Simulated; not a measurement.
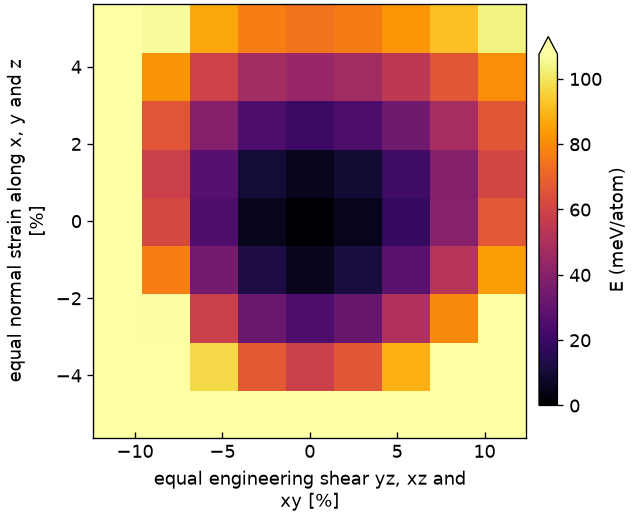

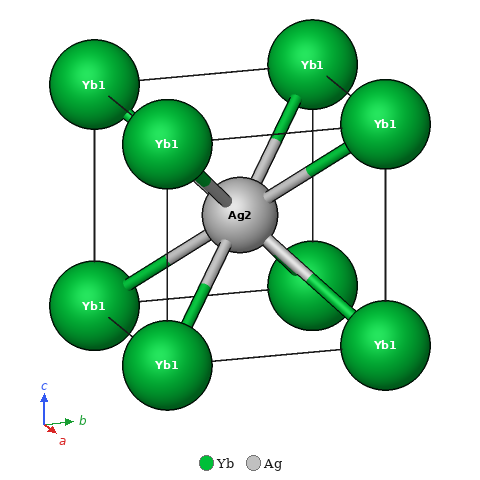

Energy landscape of YbAg (Pm-3m, No. 221; 2 atoms in the cell). The energy is mapped over two homogeneous strains (x, y and z along the cube axes). Coordinates scanned: (1) equal engineering shear yz, xz and xy; (2) equal normal strain along x, y and z. Nothing is relaxed (symmetry fixes all fractional coordinates). The grid has 9 × 9 points. Points are written as (first, second). Energies are in meV/atom, from the lowest grid point. Level of theory: DFT PBEsol, scalar-relativistic, plane waves, PAW. Settings: cutoff 420 eV, k-mesh 12×12×12, gaussian smearing 0.15 eV, no spin polarisation.

Drawn: one coloured cell a grid point, one colour for all values above the top of the scale. The second picture is the structure at the lowest point

Question: What does the map say about the system?

Answer: The lowest grid point is at (0.00 %, 0.00 %). No other kind of well shows on this grid. The highest grid point, (−11.00 %, −5.00 %), lies 318 meV/atom above the lowest. Round the minimum the two coordinates are nearly uncoupled.

Time for the 81 points that were run: 8.7 min on 2 threads of Arm Neoverse V1, with other jobs on the host.
